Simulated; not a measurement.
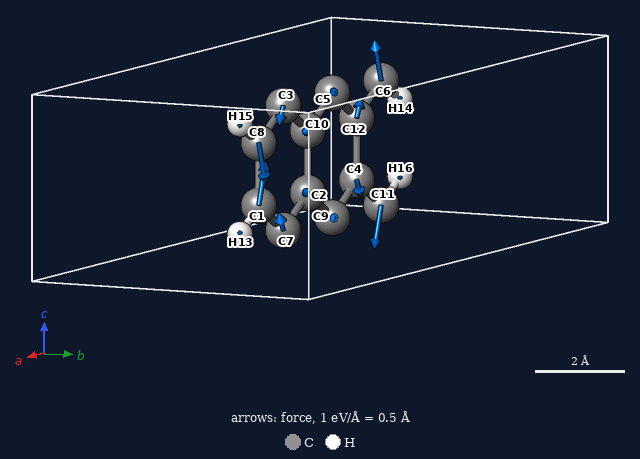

Starting geometry of a wire of composition HC3 with the computed forces as blue arrows. A ball-and-stick model of the cell of the calculation, with the vacuum cut short, seen from a free direction.

Case: armchair ribbon, 6 formula units a period, edges capped with H.

Theory: DFT PBEsol, scalar-relativistic, plane waves, PAW. (plane-wave cutoff 420 eV; k-point mesh 1 × 1 × 13; occupations gaussian; smearing width 0.05 eV; no spin polarisation; cell relaxed at fixed a, b, alpha, beta, gamma; force threshold 0.02 eV/Å; at most 45 steps)

> What follows when this structure is relaxed?

It isn't relaxed: the largest force vector, on C atoms, is 2.10 eV/Å. The final displacements follow the starting forces only in part (cosine between the two patterns 0.54). The largest moves relative to the structure's centre, 0.063 Å, are those of H13, H14, H15 and H16. Largest moves by element: H 0.063 Å, C 0.045 Å. Along the periodic axis the drawn cell goes c 4.259 → 4.296 Å (+0.9 %). Some distances before and after: C1–C8 1.420 → 1.374 Å, C3–C7 1.420 → 1.446 Å, C1–C7 1.420 → 1.406 Å, C2–C10 1.420 → 1.428 Å. Over 4 accepted moves (5 points after the start) the energy falls by 0.205 eV per cell of the calculation. Largest force component: 2 eV/Å at the start, 0.0016 eV/Å at the end. The SCF was repeated once at an unchanged geometry on a basis and grid sized afresh for the cell, which shifted the energy by 3.9 meV per cell of the calculation at most. The run took 23 s on 4 threads of Intel(R) Xeon(R) 6975P-C (Granite Rapids), with other jobs on the host, peak memory 1.2 GiB.
